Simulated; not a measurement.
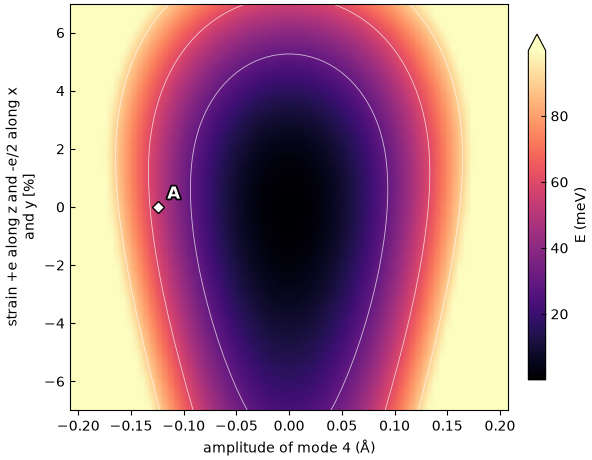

YbPb (P4/mmm, No. 123; 2 atoms in the cell). The energy is mapped over a normal mode and a strain (zone-centre modes of the 2-atom cell of this scan) (x along [1 0 0], y along [0 1 0], z along [0 0 1] of the conventional cell). First axis: amplitude of mode 4 (77 cm⁻¹), largest displacement in the unstrained cell. Second axis: strain +e along z and -e/2 along x and y. Nothing is relaxed (the pattern is fixed in fractional coordinates). The scan uses an 11 × 7 grid; 42 points were computed and 35 follow by symmetry. Points are written as (first, second). Energies are in meV per cell, from the lowest grid point. Theory: DFT PBEsol, scalar-relativistic, plane waves, PAW. Settings: cutoff 420 eV, k-mesh 12×12×10 in the order of the run's cell vectors, gaussian smearing 0.15 eV, no spin polarisation.

Drawn: a smooth colour map with a few white contour lines, one colour for all values above the top of the scale, the point A. Between grid points the surface is interpolated.

> Which way does the force act at A, and how strong is it?

A, at (−0.125 Å, 0.00 %), is not a stationary point. The computed force is 860 meV for each Å towards larger values of the first coordinate and 1.9 meV for each 1 % towards larger values of the second coordinate.

Timing: the run behind this (2 atoms in its input) needed 12 min of wall time on 2 threads of Arm Neoverse V2. Command: `dft run input.yaml --threads 2 --pin off --max-ram 5120MiB --backend cpu --events-out ev --progress --plain --runs-dir out`. The host was shared with other jobs. The program was a development build.
